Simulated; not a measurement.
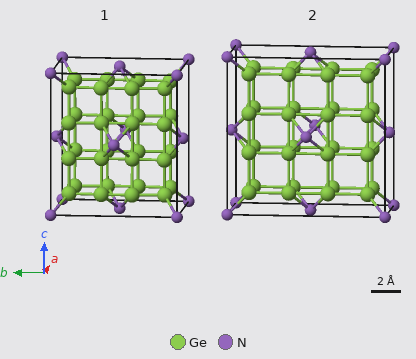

Two geometries of solid Ge8N (a generated structure, set up in Fmmm) (coarse preliminary run), drawn at one scale. One is the start of a relaxation, the other its converged end. Style: ball-and-stick. Shown: the conventional cell (4 times the calculation's cell), from a free direction. Lengths and directions refer to the drawn axes.

The calculation used an electronic-structure code, DFT PBE, scalar-relativistic, plane waves, PAW. Settings: plane-wave cutoff 420 eV; k-point mesh 4 × 4 × 4; occupations gaussian; smearing width 0.1 eV; no spin polarisation; cell and atoms relaxed; force threshold 0.04 eV/Å; at most 70 steps.

### Which one is relaxed?

Structure 2 is the relaxed one. Over 12 accepted moves (14 points after the start) the energy falls by 6.537 eV per cell of the calculation. Largest force component: 1.9 eV/Å at the start, 0.026 eV/Å at the end. The pressure goes from 22.83 to 0.03 GPa. The SCF was repeated twice at an unchanged geometry on a basis and grid sized afresh for the cell, which shifted the energy by 0.251 eV per cell of the calculation at most. The largest moves relative to the cell, 0.11 Å, are those of Ge atoms. N stays in place. The volume changes by +3.9 %, with a 7.444 → 5.577 Å (−25.1 %), b 8.854 → 11.052 Å (+24.8 %), c 9.995 → 11.105 Å (+11.1 %). Some distances before and after: Ge–Ge 2.156 → 2.735 Å, Ge–Ge 2.283 → 2.792 Å, Ge–Ge 2.507 → 2.803 Å, Ge–Ge 2.502 → 2.749 Å. Among the angles between lasting bonds that change: Ge–Ge–Ge 174.1° → 179.3°, Ge–Ge–Ge 174.6° → 179.3°. The space group, which depends on the tolerance, stays Fmmm (No. 69).

The PBE cell relaxation behind this (9 atoms in its input) took 1.7 min of wall time on one thread of Intel Xeon 6975P-C (Granite Rapids), with a peak memory of 0.58 GiB. Command: `dft run input.yaml --threads 1 --pin off --max-ram 2560MiB --backend cpu --events-out ev --progress --plain --runs-dir out`. The host was shared, and the program was a development build.
